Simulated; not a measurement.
**Two runs on WS**

System: WS (Fm-3m, 2 atoms in the cell).
Method of run 1: DFT PBEsol, scalar-relativistic, plane waves, PAW, spin-polarised.

The structure was built on a prototype by a generator; it need not be a known phase. Text and figures count atoms from 1; the logs count them from 0 in places.

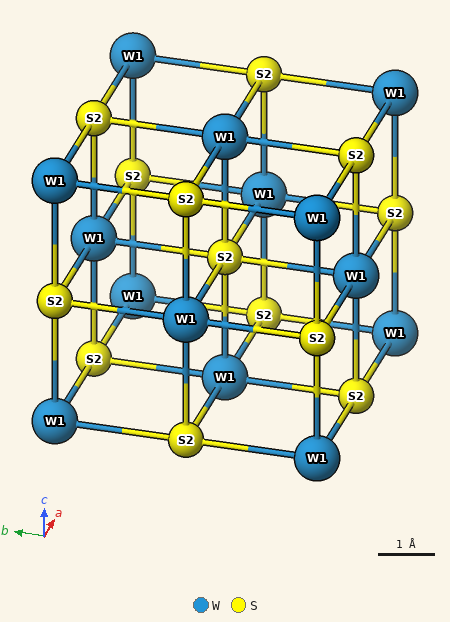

**Figure 1.** The input geometry (ball-and-stick view of the cell 4 times as large as that of the calculation, set on its symmetry axes, seen at an oblique angle; atoms are numbered from 1 in the order of the input). An atom can appear more than once, as a periodic image. Near neighbours in the periodic cell (some may lie outside the picture): W has 6 S at 2.45 Å; S has 6 W at 2.45 Å.

### The input, run 1
```yaml
crystal:
  lattice:
    - [0.0, 2.4499136187, 2.4499136187]
    - [2.4499136187, 0.0, 2.4499136187]
    - [2.4499136187, 2.4499136187, 0.0]
  atoms:
    - { symbol: W, position: [0.0, 0.0, 0.0], spin: 2.5 }
    - { symbol: S, position: [0.5, 0.5, 0.5] }
basis:
  ecutwfc: 420
kpoints:
  mp_grid: { grid: [14, 14, 14] }
hamiltonian:
  xc: pbesol
scf:
  occupations: { method: gaussian, width: 0.1 }
  lower_state_search: "off"
output:
  forces: true
  stress: true
  eigenvalues: true
  populations: true
magnetization:
  spin_polarized: true
```

Launched with:
```bash
dft run input.yaml --threads 1 --pin off --max-ram 2560MiB --backend cpu --events-out ev --progress --plain --runs-dir out
```

Hardware: 1 thread of Intel Xeon @ 2.50GHz (Skylake/Cascade Lake), 192 GiB of memory available, shared host.

### Output, shortened to warnings, some set-up lines, iterations and results (run 1)
```
WARN: the starting moments were not kept: the SCF closed with an absolute magnetisation of 3.0e-6 μB, where they sum to 2.5 μB in size (1 site). That is at most 0.1 of that sum. Measured as dr2_m measures the in/out step, that magnetisation stands 1.8e-12 eV from none, at or under the dr2_threshold of 1.0e-7 eV: it is no larger than a step whose dr2_m would equal this threshold. The system may …
Basis set: ecut = 420 eV, 561 PW (Γ), exchange–correlation on 48×48×48 points (8 copies of the dense FFT grid, shifted against one another)
Symmetry: 48 space group operations
k-points: 104 of 2744
Initial density: superposition of atomic densities (chi_scale 0.1, normalization cell)
[...]
SCF iter   1: F=—  HF=-11139.813909 eV  |F-HF|=—  |Δ(HF+E_count)|=         —  Δρ=7.29e-2 (↑7.29e-2 ↓6.44e-2)  dr2=1.88e-1  dr2_m=1.23e0  M=1.128 μB ∫|m|=1.131 μB  β_m=0.30  …
SCF iter   2: F=—  HF=-11139.955055 eV  |F-HF|=—  |Δ(HF+E_count)|=   1.41e-1  Δρ=5.33e-2 (↑5.33e-2 ↓4.85e-2)  dr2=8.52e-2  dr2_m=6.74e-1  M=1.016 μB ∫|m|=1.019 μB  β_m=0.30  …
SCF iter   3: F=—  HF=-11140.036404 eV  |F-HF|=—  |Δ(HF+E_count)|=   8.13e-2  Δρ=3.79e-2 (↑3.63e-2 ↓3.79e-2)  dr2=4.56e-3  dr2_m=3.69e-1  M=0.927 μB ∫|m|=0.930 μB  β_m=0.30  …
SCF iter   4: F=—  HF=-11140.091997 eV  |F-HF|=—  |Δ(HF+E_count)|=   5.56e-2  Δρ=2.90e-2 (↑2.90e-2 ↓2.83e-2)  dr2=9.21e-4  dr2_m=2.21e-1  M=0.817 μB ∫|m|=0.820 μB  β_m=0.30  …
SCF iter   5: F=—  HF=-11140.127430 eV  |F-HF|=—  |Δ(HF+E_count)|=   3.54e-2  Δρ=2.26e-2 (↑2.26e-2 ↓2.24e-2)  dr2=8.94e-5  dr2_m=1.36e-1  M=0.719 μB ∫|m|=0.723 μB  β_m=0.30  …
[... 8 lines ...]
SCF iter  14: F=—  HF=-11140.222912 eV  |F-HF|=—  |Δ(HF+E_count)|=   2.35e-5  Δρ=2.13e-5 (↑2.13e-5 ↓1.92e-5)  dr2=1.90e-7  dr2_m=4.31e-8  M=0.001 μB ∫|m|=0.001 μB  β_m=0.70  …
SCF iter  15: F=-11140.222912 eV  HF=-11140.222912 eV  |F-HF|=3.55e-9  |Δ(HF+E_count)|=   4.94e-8  Δρ=3.96e-6 (↑3.96e-6 ↓3.74e-6)  dr2=4.49e-10  dr2_m=3.70e-9  M=-0.000 μB …
SCF iter  16: F=-11140.222912 eV  HF=-11140.222912 eV  |F-HF|=1.67e-10  |Δ(HF+E_count)|=   4.86e-9  Δρ=8.59e-7 (↑8.59e-7 ↓7.86e-7)  dr2=1.80e-11  dr2_m=1.76e-10  M=0.000 μB …
SCF iter  17: F=-11140.222912 eV  HF=-11140.222912 eV  |F-HF|=1.82e-12  |Δ(HF+E_count)|=  2.38e-10  Δρ=7.49e-8 (↑6.86e-8 ↓7.49e-8)  dr2=7.45e-13  dr2_m=1.22e-12  M=0.000 μB …
SCF 1 converged in 17 iterations: F = -11140.222912 eV  dr2 = 7.45e-13
SCF converged after 17 iterations
Magnetization: 0.0000 μB (10.0000 up, 10.0000 down)
Absolute magnetization: 0.0000 μB (∫|ρ↑−ρ↓|, with the PAW one-centre terms)
Spin contamination: 0.0000 ħ² per cell (⟨S²⟩ above its minimum at these occupations)
Per-site moments (μB) at R_I (Å): [(1.9307959711060452e-6, 1.01058936771375), (3.570291235547592e-7, 1.01058936771375)]
Free energy (F): -11140.222912 eV
Harris-Foulkes:  -11140.222912 eV  (|F-HF|=1.82e-12)
Internal energy: -11140.210804 eV  (E = F + TS)
E sigma→0 (E₀):  -11140.216858 eV
Entropy (-TS):   -0.012108 eV (-6.054 meV/atom)
Fermi energy:    18.573736 eV
--- Per-component energies (eV) ---
  E_band       = -90.803615
  E_kinetic    = 565.664186
  E_local      = -818.501346  (includes V_loc(G=0)·N_el)
  E_nonlocal   = 33.372448
  E_hartree    = 295.368712
  E_xc         = -362.984855
  E_vxc        = -328.355654  (∫ρ·V_xc dr)
  E_paw        = -9021.415670  (= ΣΔE_a)
  E_vpaw       = -133.720596  (= ΣTr[D̂ρ^β])
  E_aug_tail   = -0.000060  (compensation charges beyond the density's cutoff)
  E_ewald      = -1831.997960
  E_core_change = 0.283741  (= ΣΔE_core)
  E_smearing   = -0.012108  (= −TS)
  E_closure    = 0.000000  (closes the sum)
  Σ components = -11140.222912   (vs F -11140.222912, Δ=0.00e0)
--- Forces (eV/Å), atoms counted from 1 ---
  atom   1  W     -0.00000000    -0.00000000    -0.00000000
  atom   2  S      0.00000000    -0.00000000    -0.00000000
  max |Σ_I F_I| component: 4.21e-30 eV/Å
--- Stress (GPa, compression-positive) ---
       -0.038065      -0.000000       0.000000
       -0.000000      -0.038065      -0.000000
        0.000000       0.000000      -0.038065
  P = ⅓ Tr σ = -0.0381 GPa (-0.381 kbar)
--- Löwdin populations: 2 sites ---
  site symbol       q [e]    m [muB]
     0      W     13.8225     0.0000
     1      S      5.9347     0.0000
  spilling = 0.012142 (of n_electrons = 20.000000)
```

For run 2 the input was changed thus:
```diff
-  ecutwfc: 420
+  ecutwfc: 500
-  xc: pbesol
+  xc: r2scan
+  write_density: true
+  write_potential: true
+  elf: true
+  volumetric_format: npy
```

Predict how the results change.

The total energies belong to different methods, so their difference says nothing on which is more stable or more accurate. The pressure goes from −0.04 to 4.37 GPa. The functional changes from PBEsol to r2SCAN. The SCF takes 22 iterations against 17. The plane waves at Γ go from 561 to 725. On the same kind of shared host run 2 took about 3.1 times as long.

### Output, shortened to warnings, some set-up lines, iterations and results (run 2)
```
WARN: the starting moments were not kept: the SCF closed with an absolute magnetisation of 1.9e-4 μB, where they sum to 2.5 μB in size (1 site). That is at most 0.1 of that sum. Measured as dr2_m measures the in/out step, that magnetisation stands 8.2e-9 eV from none, at or under the dr2_threshold of 1.0e-7 eV: it is no larger than a step whose dr2_m would equal this threshold. The system may …
Basis set: ecut = 500 eV, 725 PW (Γ), exchange–correlation on 108×108×108 points (64 copies of the dense FFT grid, shifted against one another)
Symmetry: 48 space group operations
k-points: 104 of 2744
Initial density: superposition of atomic densities (chi_scale 0.1, normalization cell)
[...]
SCF iter   1: F=-11301.387173 eV  HF=-11300.766281 eV  |F-HF|=6.21e-1  |Δ(HF+E_count)|=         —  Δρ=6.46e-2 (↑6.46e-2 ↓6.19e-2)  dr2=1.45e-1  dr2_τ=1.25e-1  dr2_m=1.03e0  …
SCF iter   2: F=-11301.443961 eV  HF=-11301.157095 eV  |F-HF|=2.87e-1  |Δ(HF+E_count)|=   3.91e-1  Δρ=4.67e-2 (↑4.67e-2 ↓4.60e-2)  dr2=8.89e-2  dr2_τ=1.38e-2  dr2_m=5.46e-1  …
SCF iter   3: F=-11301.477567 eV  HF=-11301.337099 eV  |F-HF|=1.40e-1  |Δ(HF+E_count)|=   1.80e-1  Δρ=3.39e-2 (↑3.18e-2 ↓3.39e-2)  dr2=6.54e-3  dr2_τ=7.22e-3  dr2_m=2.89e-1  …
SCF iter   4: F=-11301.489712 eV  HF=-11301.410082 eV  |F-HF|=7.96e-2  |Δ(HF+E_count)|=   7.30e-2  Δρ=2.50e-2 (↑2.50e-2 ↓2.47e-2)  dr2=2.93e-3  dr2_τ=4.16e-3  dr2_m=1.65e-1  …
SCF iter   5: F=-11301.497421 eV  HF=-11301.451678 eV  |F-HF|=4.57e-2  |Δ(HF+E_count)|=   4.16e-2  Δρ=1.88e-2 (↑1.88e-2 ↓1.86e-2)  dr2=1.56e-4  dr2_τ=2.24e-3  dr2_m=9.44e-2  …
[... 13 lines ...]
SCF iter  19: F=-11301.545762 eV  HF=-11301.545762 eV  |F-HF|=1.36e-7  |Δ(HF+E_count)|=   1.83e-6  Δρ=4.39e-6 (↑4.22e-6 ↓4.39e-6)  dr2=5.29e-9  dr2_τ=5.13e-10  dr2_m=2.11e-9  …
SCF iter  20: F=-11301.545762 eV  HF=-11301.545762 eV  |F-HF|=6.01e-8  |Δ(HF+E_count)|=   1.32e-7  Δρ=2.01e-6 (↑1.45e-6 ↓2.01e-6)  dr2=3.06e-10  dr2_τ=1.01e-10  …
SCF iter  21: F=-11301.545762 eV  HF=-11301.545762 eV  |F-HF|=2.43e-8  |Δ(HF+E_count)|=   5.98e-8  Δρ=1.11e-6 (↑8.87e-7 ↓1.11e-6)  dr2=6.53e-11  dr2_τ=3.43e-11  …
SCF iter  22: F=-11301.545762 eV  HF=-11301.545762 eV  |F-HF|=1.16e-9  |Δ(HF+E_count)|=   3.81e-8  Δρ=2.32e-7 (↑2.32e-7 ↓2.29e-7)  dr2=2.91e-12  dr2_τ=1.76e-12  …
SCF 1 converged in 22 iterations: F = -11301.545762 eV  dr2 = 2.91e-12
this state was not tested for a lower state beside it, because the mixer in use, unlike msr1, does not test its closes by its own steps (another_mixer; see scf.mixing.algorithm and scf.lower_state_search)
SCF converged after 22 iterations
Magnetization: -0.0002 μB (9.9999 up, 10.0001 down)
Absolute magnetization: 0.0002 μB (∫|ρ↑−ρ↓|, with the PAW one-centre terms)
Spin contamination: 0.0000 ħ² per cell (⟨S²⟩ above its minimum at these occupations)
Per-site moments (μB) at R_I (Å): [(-0.00012807156739453538, 1.01058936771375), (-7.19008096827024e-6, 1.01058936771375)]
Free energy (F): -11301.545762 eV
Harris-Foulkes:  -11301.545762 eV  (|F-HF|=1.16e-9)
Internal energy: -11301.533769 eV  (E = F + TS)
E sigma→0 (E₀):  -11301.539766 eV
Entropy (-TS):   -0.011993 eV (-5.997 meV/atom)
Fermi energy:    18.762721 eV
--- Per-component energies (eV) ---
  E_band       = -103.909965
  E_kinetic    = 567.269169
  E_local      = -819.048766  (includes V_loc(G=0)·N_el)
  E_nonlocal   = 31.678627
  E_hartree    = 297.602843
  E_xc         = -342.197137
  E_vxc        = -356.634021  (∫ρ·V_xc dr)
  E_paw        = -9204.142782  (= ΣΔE_a)
  E_vpaw       = -140.359483  (= ΣTr[D̂ρ^β])
  E_aug_tail   = -0.000048  (compensation charges beyond the density's cutoff)
  E_vtau       = 17.978897  (kinetic-family band-sum trace: ∫τ·v_τ [+ j·A + Jᵃ·Aᵃ] dr)
  E_ewald      = -1831.997960
  E_core_change = -0.697716  (= ΣΔE_core)
  E_smearing   = -0.011993  (= −TS)
  E_closure    = 0.000000  (closes the sum)
  Σ components = -11301.545762   (vs F -11301.545762, Δ=0.00e0)
--- Forces (eV/Å), atoms counted from 1 ---
  atom   1  W     -0.00000000     0.00000000    -0.00000000
  atom   2  S      0.00000000     0.00000000     0.00000000
  max |Σ_I F_I| component: 2.14e-30 eV/Å
--- Stress (GPa, compression-positive) ---
        4.367098      -0.000000       0.000000
       -0.000000       4.367098       0.000000
        0.000000      -0.000000       4.367098
  P = ⅓ Tr σ = 4.3671 GPa (43.671 kbar)
--- Löwdin populations: 2 sites ---
  site symbol       q [e]    m [muB]
     0      W     13.7826    -0.0002
     1      S      5.9872    -0.0000
  spilling = 0.011508 (of n_electrons = 20.000000)
```

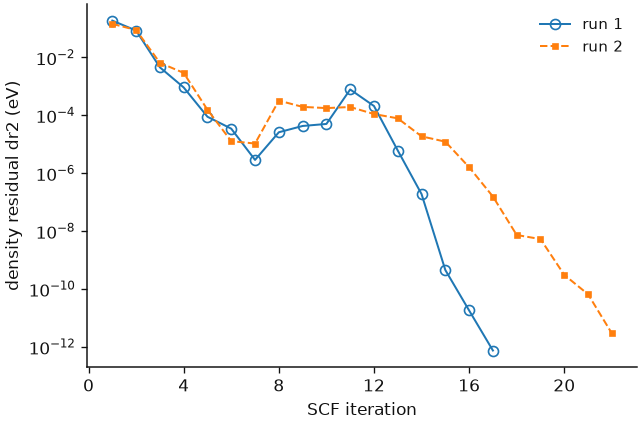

**Figure 2.** Convergence of the two runs: density residual dr2 against the SCF iteration. Run 1 takes 17 iterations in all, and run 2 takes 22.

### The two runs side by side

| quantity | run 1 | run 2 |
| --- | --- | --- |
| outcome | converged | converged |
| free energy per atom (eV) | −5570.1115 | −5650.7729 |
| energy per atom, smearing taken to zero (eV) | −5570.1084 | −5650.7699 |
| gap on the mesh (eV) | 0.00 | 0.00 |
| net moment of the cell (μB) | 0.00 | 0.00 |
| absolute moment of the cell (μB) | 0.00 | 0.00 |
| pressure (GPa) | −0.04 | 4.37 |
| largest force (eV/Å) | 0.000 | 0.000 |
| SCF iterations | 17 | 22 |
| irreducible k-points | 104 | 104 |
| plane waves at Γ | 561 | 725 |
| wall time (shared host) | 14 s | 42 s |

For both runs: Spin–orbit coupling is left out, which matters for W. For run 1: Warnings: starting moments were lost or changed. For run 2: The electronic state found may not be the lowest one. Warnings: starting moments were lost or changed; no lower state was ruled out.
